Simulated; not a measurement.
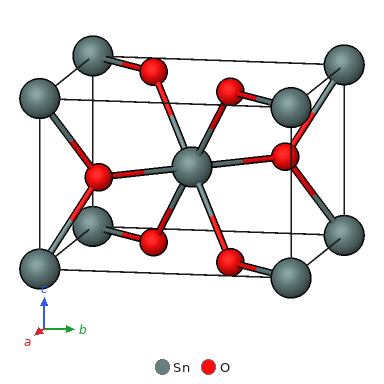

System: SnO₂, space group P4_2/mnm (No. 136) (cell built by us, not taken from a database). The picture shows the conventional cell.

The given structure:
```
CELL_PARAMETERS angstrom
4.76912 0.00000 0.00000
0.00000 4.76912 0.00000
0.00000 0.00000 3.21198
ATOMIC_POSITIONS crystal
Sn 0.00000 0.00000 0.00000
Sn 0.50000 0.50000 0.50000
O 0.30628 0.30628 0.00000
O 0.19372 0.80628 0.50000
O 0.80628 0.19372 0.50000
O 0.69372 0.69372 0.00000
```

Method: perturbation theory at the zone centre of a relaxed insulator, optical modes (intensities summed over a level), dielectric tensors and Born charges, a negative frequency is imaginary, spin-unpolarised plane waves. Level: PBEsol.

periodic directions 3; potentials PAW; wave cutoff 420 eV; k mesh 4×4×6.

Predict the infrared spectrum of the zone-centre phonons.

The strongest infrared line is at 575.7 cm⁻¹, followed by 447.8 (84 % of it), 219.8 (44 % of it) and 271.5 (11 % of it).

```csv
frequency (cm⁻¹),degeneracy,infrared ((debye/Å)²/amu)
103.5,1,0
143.3,1,0
219.8,2,19.7
271.5,2,4.82
342.0,1,0
447.8,1,37.9
453.9,2,0
545.1,1,0
575.7,2,45.1
607.8,1,0
733.0,1,0
```

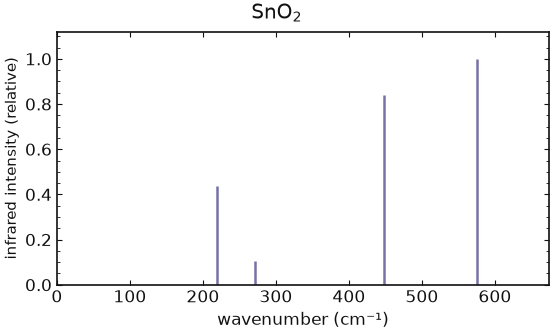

The spectrum is scaled to its strongest line. These are zero-field (TO) frequencies; inactive modes don't show.

Limits of the calculation: response not fully shown to be converged on the k mesh.

Run time: the PBEsol phonon run behind this took 47 s on 4 threads of Arm Neoverse V1, with a peak memory of 0.86 GiB. The command was `dft run input.yaml --threads 4 --pin off --max-ram 7372MiB --backend cpu --events-out ev --progress --plain --runs-dir out`. The host was shared, and the program was a development build.
